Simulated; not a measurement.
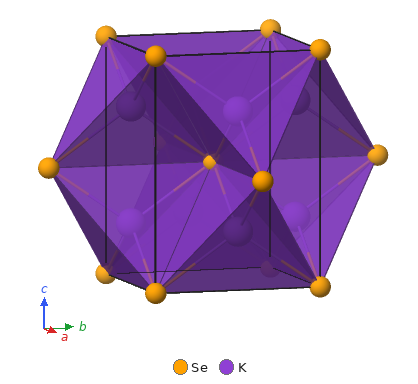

We look at a polyhedral model of the crystal slightly off an axis. The wireframe shows the conventional unit cell. A few atoms beyond the faces are included.

K$_{2}$Se, space group Immm (No. 71), a = 5.324 Å, b = 5.539 Å, c = 7.681 Å, α = 90.00°, β = 90.00°, γ = 90.00°. The initial geometry was a structure type filled with these elements by a generator (whether the compound takes this form wasn't checked). The cell was then strained or its atoms displaced on purpose. An electronic-structure calculation with the program was run on it.

This one geometry was computed with an electronic-structure code (DFT, plane waves, PAW) at three levels of theory: r2SCAN, HSE06 and PBE. It was relaxed with r2SCAN and then strained.

How does the band gap change with the level of theory?

PBE: a gap of 2.11 eV, indirect; r2SCAN: a gap of 2.50 eV, indirect; HSE06: a gap of 2.96 eV, indirect.

Collect the results in a table.

| level | cutoff (eV) | k-mesh of the run's cell | gap (eV) | pressure (GPa) |
| --- | --- | --- | --- | --- |
| r2SCAN | 500 | 6×6×6 | 2.50 | 0.0 |
| HSE06 | 420 | 4×4×4 | 2.96 | 0.2 |
| PBE | 420 | 6×6×6 | 2.11 | 0.4 |

Gaps are taken on the k-mesh, the band path or extra points of each run.

Wall time of the runs with 3 atoms in the input: PBE single point, 2.7 s; r2SCAN single point, 6 s; HSE06 single point, 41 s. They ran on 4 threads (processor not recorded). Each time covers all that its run computed. The program was a development build.
